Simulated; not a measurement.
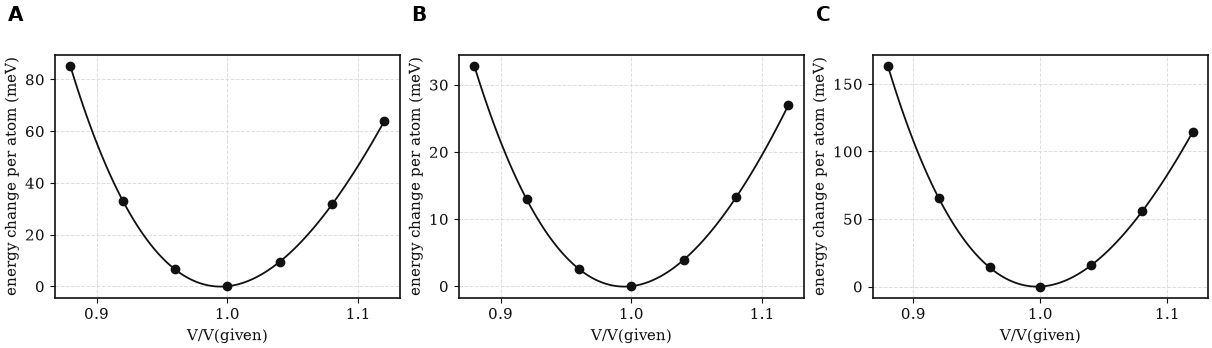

Each panel shows the energy change per atom against V/V(given) for one of these solids: Mn, Im-3m (No. 229), 10.8 Å³/atom; Sb, P6/mmm (No. 191), 27.6 Å³/atom; Yb, P6_3/mmc (No. 194), 35.7 Å³/atom.

Computed with an electronic-structure code: plane-wave DFT, scalar-relativistic PAW made under PBE with cores redone for the functional, no dispersion; the given relaxed cell is scaled uniformly, energy at zero smearing counts from the unscaled cell, pressure at the given Fermi-Dirac smearing is positive in compression. Level: PBE, no spin polarisation.

### Match the panels to the solids.

A is Sb (energy change per atom from 0.00 meV to 85.10 meV, V0 27.49 Å³/atom, B0 59.1 GPa); B is Yb (energy change per atom from 0.00 meV to 32.76 meV, V0 35.51 Å³/atom, B0 18.5 GPa); C is Mn (energy change per atom from 0 meV to 163 meV, V0 10.78 Å³/atom, B0 279 GPa).

For Mn, limits of the calculation: held non-magnetic: a magnetic state may lie lower.

Time and hardware: 21 timed runs behind this (PBE equation of state) needed 2.1 to 55 s of wall time each (median 15 s), on one thread (processor not recorded). The program was a development build.
